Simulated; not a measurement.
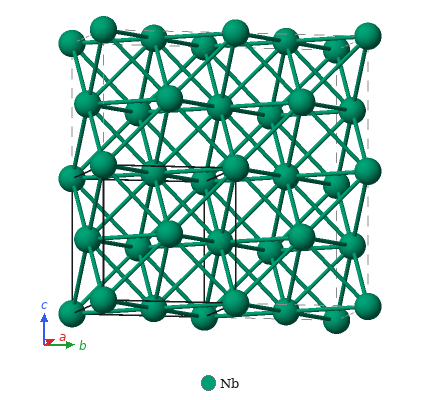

The structure; the drawing may span several cells.

Given this structure, the input geometry of an electronic-structure calculation (not necessarily at equilibrium); the starting structure was generated, so it need not be a known form of this composition, written in its standard cell:

```cif
data_structure
_symmetry_space_group_name_H-M 'Fm-3m'
_symmetry_Int_Tables_number 225
_cell_length_a 4.2127
_cell_length_b 4.2127
_cell_length_c 4.2127
_cell_angle_alpha 90.000
_cell_angle_beta 90.000
_cell_angle_gamma 90.000
_cell_volume 74.76
loop_
_atom_site_label
_atom_site_type_symbol
_atom_site_symmetry_multiplicity
_atom_site_Wyckoff_symbol
_atom_site_fract_x
_atom_site_fract_y
_atom_site_fract_z
_atom_site_occupancy
Nb1 Nb 4 a 0.00000 0.00000 0.00000 1
```

What does the kinematic electron diffraction pattern along [110] look like at 200 kV (B = 0.5 Å²)?

Answer. The spots form a centred rectangular net with both shortest vectors at d = 2.43 Å, 70.5° apart. They are -1 1 -1 and -1 1 1. The pattern has symmetry 2mm. The lattice centring (F) removes all reflections that break h + k = 2n, h + l = 2n.

Strongest reflections with d > 0.80 Å, one of each family (|F|² from tabulated Gaussian fits of the electron scattering factors, times a small damping for the curvature of the Ewald sphere):

| hkl | d (Å) | I (strongest = 100) |
| --- | --- | --- |
| 1 -1 1 | 2.432 | 100 |
| 0 0 2 | 2.106 | 76 |
| 2 -2 0 | 1.489 | 35 |
| 1 -1 3 | 1.270 | 23 |
| 2 -2 2 | 1.216 | 20 |
| 0 0 4 | 1.053 | 13 |

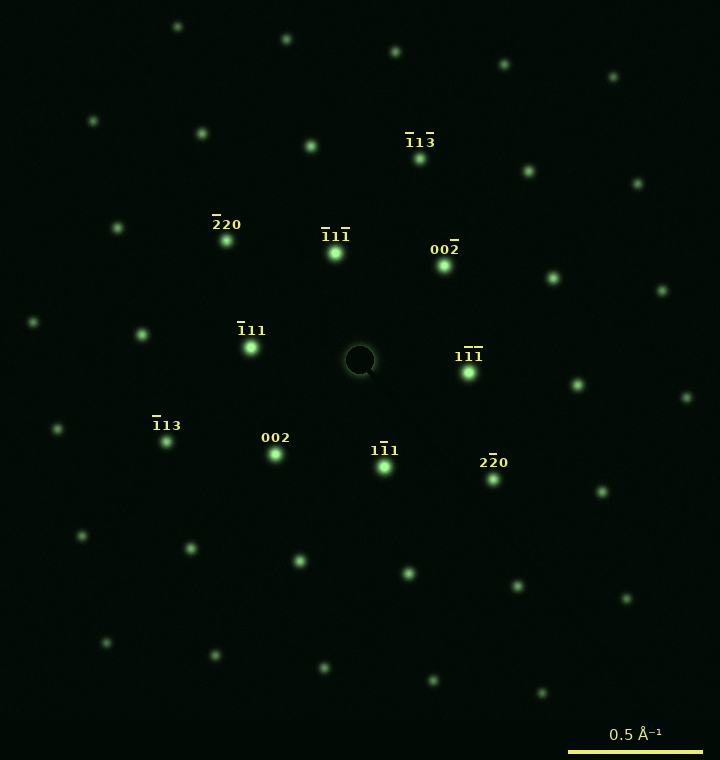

Calculated pattern, seen from the source side with [110] pointing towards the source.

Timing: the r2SCAN single point behind this needed 7 s of wall time on 2 threads (processor not recorded). The program was a development build.
